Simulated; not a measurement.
# HfS₂: what the fields show

```
CELL_PARAMETERS angstrom
3.65152 0.00000 0.00000
-1.82576 3.16231 0.00000
0.00000 0.00000 6.86283
ATOMIC_POSITIONS crystal
Hf 0.00000 0.00000 0.00000
S 0.33333 0.66667 0.21079
S 0.66667 0.33333 0.78921
```

Space group P-3m1; a generated structure, not necessarily the stable one.

All numbers below come from DFT PBE, scalar-relativistic, plane waves, PAW.

Core electrons are frozen (PAW), and the valence fields are smoothed inside the atomic spheres.

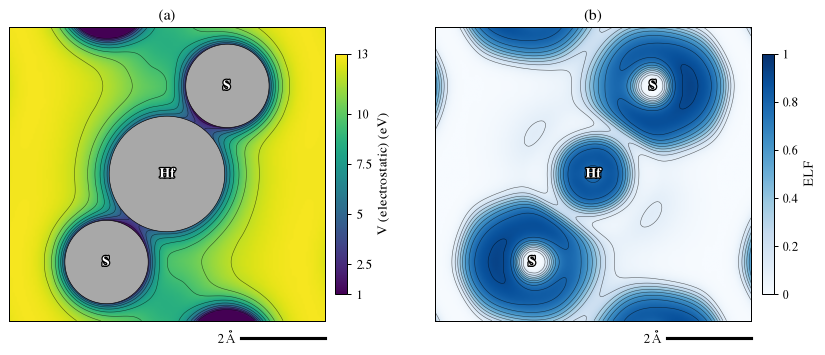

Figure 1. (a) electrostatic potential (local pseudopotential plus Hartree) felt by an electron; (b) electron localisation function on the (110) plane of the conventional cell. Grey discs cover the atomic cores in the potential map.

**What does the map show?**

The section cuts through Hf and S sites. Hf–S (2.56 Å): the ELF peaks at about 0.85 in the valence shell of S, 0.8 Å from its nucleus, and is about 0.40 at the midpoint. The features right at Hf lie inside the PAW spheres, where the map follows smoothed inner orbitals and isn't to be read closely. Outside the cores the potential energy rises away from the atoms and is highest about 2.2 Å from the nearest atoms; its zero is arbitrary.

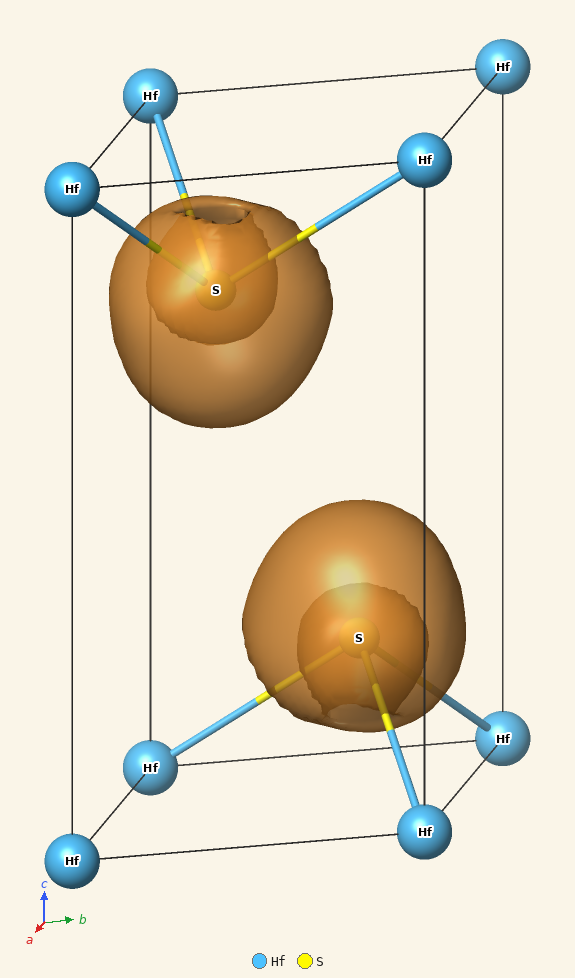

Figure 2. Isosurface of the electron localisation function at 0.8 (orange), seen slightly off an axis. Core shells and regions of very low density are left out. Sticks mark near contacts.

**Identify the bonds, lone pairs and shells in this picture.**

The ELF exceeds this value in two regions wrapped around S (the valence shell of each), counted in one cell of 3 atoms. Regions shared between cells count once.

**Metal or insulator at this level of theory?**

It is gapped, with a Kohn–Sham gap of 1.3 eV on the k-point mesh, an upper bound to the gap of this method.

Timing: the PBE cell relaxation behind this (3 atoms in its input) took 91 s of wall time on 3 threads of Arm Neoverse V1, with a peak memory of 0.51 GiB. Launch command: `dft run input.yaml --threads 3 --pin off --max-ram 8192MiB --backend cpu --events-out ev --progress --plain --runs-dir out`. The host was shared with other jobs. The program was a development build.
